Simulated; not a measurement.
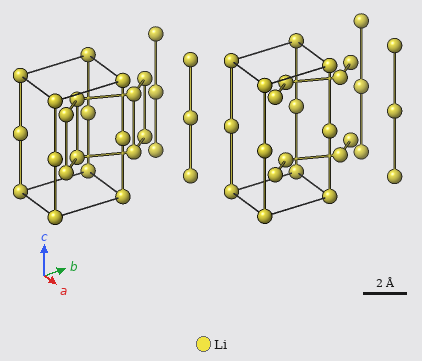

Two geometries of crystalline Li (a generated structure, set up in P6/mmm) (coarse preliminary run), drawn at one scale. One is the start of a relaxation, the other its converged end. Style: ball-and-stick. Shown: the cell of the calculation, repeated 1 × 2 × 1 with one cell outlined, slightly off an axis.

The calculation used DFT PBE, scalar-relativistic, plane waves, PAW. (plane-wave cutoff 420 eV; k-point mesh 6 × 6 × 4; occupations gaussian; smearing width 0.1 eV; no spin polarisation; cell and atoms relaxed; force threshold 0.04 eV/Å; at most 70 steps)

Which one is relaxed?

Answer. The left one is the relaxed one. Over 3 accepted moves (4 points after the start) the energy falls by 0.343 eV per cell of the calculation. The largest force component goes from 0.4 to 0.0033 eV/Å. The pressure goes from 0.31 to −0.07 GPa. At 1 point the geometry stayed and the basis and grid were re-selected for the new cell (energy shift of 0.1 meV per cell of the calculation at most each time). The largest moves relative to the cell, 0.26 Å, are those of Li atoms. The drawn cell changes as follows: a = b 4.754 → 4.957 Å (+4.3 %), c 6.454 → 5.729 Å (−11.2 %); the volume changes by −3.5 %. Some distances before and after: Li–Li 3.821 → 2.862 Å, Li–Li 3.227 → 2.865 Å, Li–Li 2.633 → 2.868 Å, Li–Li 2.745 → 2.862 Å. New near contacts form: Li–Li (3.82 → 2.86 Å). The space group stays P6/mmm (No. 191). Cost: 12 s on 1 thread of Arm Neoverse V1, on a shared host, peak memory 0.33 GiB.
